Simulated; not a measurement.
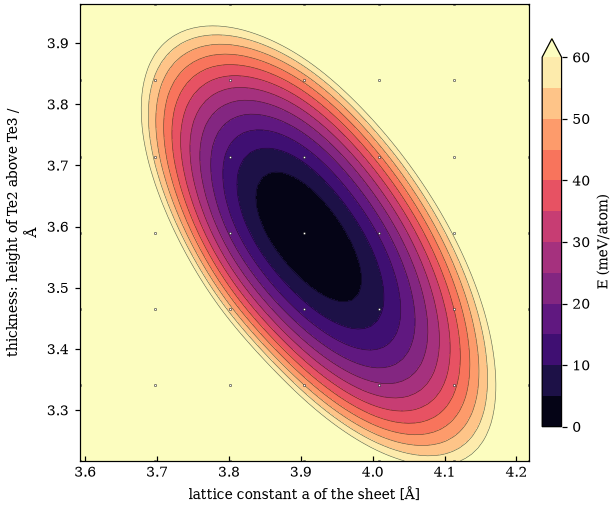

A two-dimensional sheet of HfTe₂ of the 1T type (3 atoms in the cell). The lattice constant and the thickness of a sheet are varied, nothing relaxed. First axis: lattice constant a of the sheet (both vectors scaled alike). Second axis: thickness: height of Te2 above Te3, all heights scaled alike. The scan uses a 7 × 7 grid. Points are written as (first, second). Energies: meV/atom, counted from the lowest grid point. Method: DFT PBE+D3(BJ), scalar-relativistic, plane waves, PAW. Settings: cutoff 420 eV, k-mesh 12×12×1, gaussian smearing 0.1 eV, no spin polarisation.

In the figure: filled contours, dots at the grid points, one colour for all values above the top of the scale. Between grid points the surface is interpolated.

Estimate the position of the minimum and the force constants in these coordinates.

Answer. The interpolated minimum is at the first coordinate ≈ 3.905 Å, the second coordinate ≈ 3.590 Å. The curvatures there are about 9.5 eV/Å² and 4.7 eV/Å², with a cross term of about 4.3 eV/Å² (per cell of 3 atoms). Round the minimum the valley is strongly tilted: raising the first coordinate shifts the best value of the second coordinate downwards (coupling k₁₂/√(k₁₁k₂₂) about 0.6).

PAW datasets: the set soft_1.

Timing: the run behind this (3 atoms in its input) took 17 min of wall time on one thread of Arm Neoverse V2. Command: `dft run input.yaml --threads 1 --pin off --max-ram 3072MiB --backend cpu --events-out ev --progress --plain --runs-dir out`. The host was shared, so the time is rough. The program was a development build.
